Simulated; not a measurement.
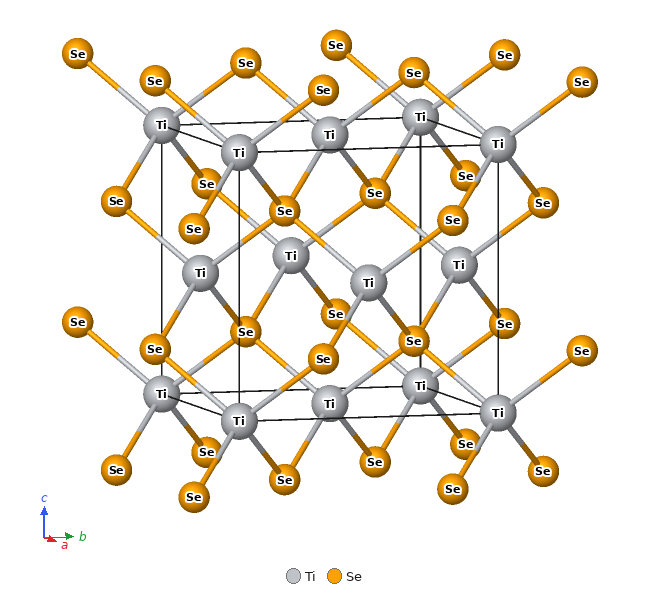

View slightly off an axis, drawn as a ball-and-stick model. The edges of the conventional unit cell are marked. Some neighbours outside the box are added. Cell: a = 6.05 Å, b = 6.05 Å, c = 6.05 Å, α = 90.00°, β = 90.00°, γ = 90.00°.

The structure is a generated cell, made by putting these elements into a known structure type (the compound may or may not exist in this form); no relaxation was done. An electronic-structure calculation with the program was run on it.

Question: Give a description of the structure.

Answer: The structure is one of TiSe. It is face-centred cubic, space group F-43m (No. 216). Type of structure: zinc blende (sphalerite type). It has 8 atoms to the cell (4 Ti, 4 Se). The coordination shell of Ti holds four Se in a tetrahedral arrangement at about 2.6 Å. Se is coordinated by four Ti in a tetrahedral arrangement at about 2.6 Å. The bonds build a three-dimensional framework.

Results below were computed with DFT, PAW plane waves, PBE+U; the settings were wavefunction cutoff 420 eV, k-points about 0.26 Å⁻¹ apart, Fermi-Dirac smearing of 0.019 eV, U_eff = 5.08 eV on Ti d, collinear spins.

Question: Which atoms carry magnetic moments in this run, and how do they order?

Answer: The state reached is ferromagnetic. Sizes: Ti 1.6 μB; net moment 4.0 μB in the run's cell of 4 atoms.

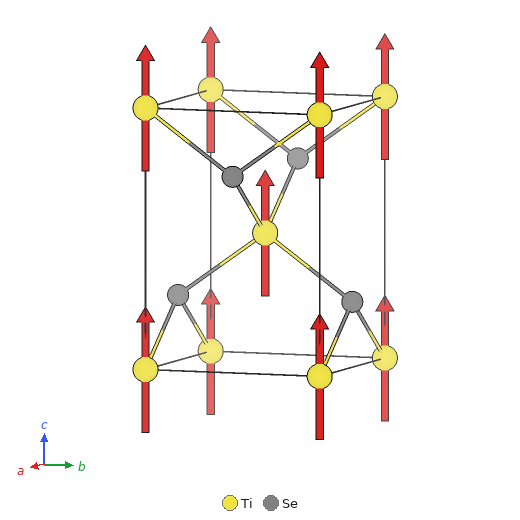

Site moments above 0.25 μB as arrows, small induced ones on non-metal atoms left out (red along the largest or up, blue against, purple across). The run's cell of 4 atoms is drawn, so axes and origin can differ from the first picture.

Question: Metal or not?

Answer: A semiconductor at this level, with a gap of 2.12 eV on the k-mesh.

Question: Give the Bader charge of each element.

Answer: Ti +1.38 e; Se -1.38 e.

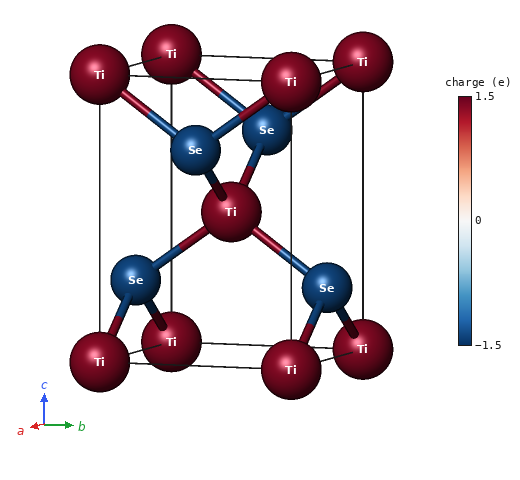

The atoms coloured by those charges. The run's cell of 4 atoms is drawn, so axes and origin can differ from the first picture.

Question: Does this geometry sit at a stationary point of the energy?

Answer: No. All forces vanish to within 0.01 eV/Å. The pressure is 5.7 GPa, so the cell would expand.

The run behind this (4 atoms in its input) took 65 s of wall time on one thread (processor not recorded). The program was a development build.
